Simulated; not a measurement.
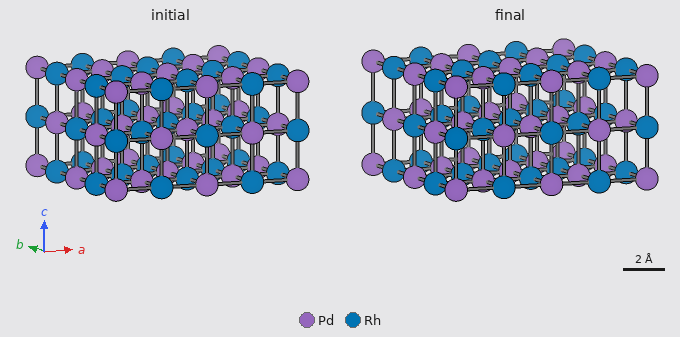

The structure of a crystal of PdRh (a generated structure, set up in Fm-3m) (coarse preliminary run) before (left) and after (right) a relaxation, at one scale.

Style: ball-and-stick. Shown: the conventional cell (4 times the calculation's cell), repeated 2 × 2 × 1 with one cell outlined, slightly off an axis. Lengths and directions refer to the drawn axes.

All numbers below come from DFT PBE, scalar-relativistic, plane waves, PAW. Set-up: plane-wave cutoff 420 eV; k-point mesh 6 × 6 × 6; occupations gaussian; smearing width 0.1 eV; no spin polarisation; cell and atoms relaxed; force threshold 0.04 eV/Å; at most 70 steps.

Describe what moved and what it gained.

The energy falls by 212 meV per atom in 2 accepted moves (3 points after the start). All forces vanish by symmetry, so only the cell relaxes. The pressure goes from 33.32 to 0.36 GPa. At 1 point the geometry stayed and the basis and grid were re-selected for the new cell (energy shift of 1.4 meV per atom at most each time). The atoms keep their places relative to the cell (all moves are under 0.005 Å). The drawn cell changes as follows: a = b = c 4.895 → 5.143 Å (+5.1 %); the volume changes by +16.0 %. Some distances before and after: Pd–Rh 2.447 → 2.571 Å. The space group stays Fm-3m (No. 225). Cost: 4.1 s on 1 thread of Intel(R) Xeon(R) Platinum 8259CL CPU @ 2.50GHz (Skylake/Cascade Lake) (shared host), peak memory 0.44 GiB.
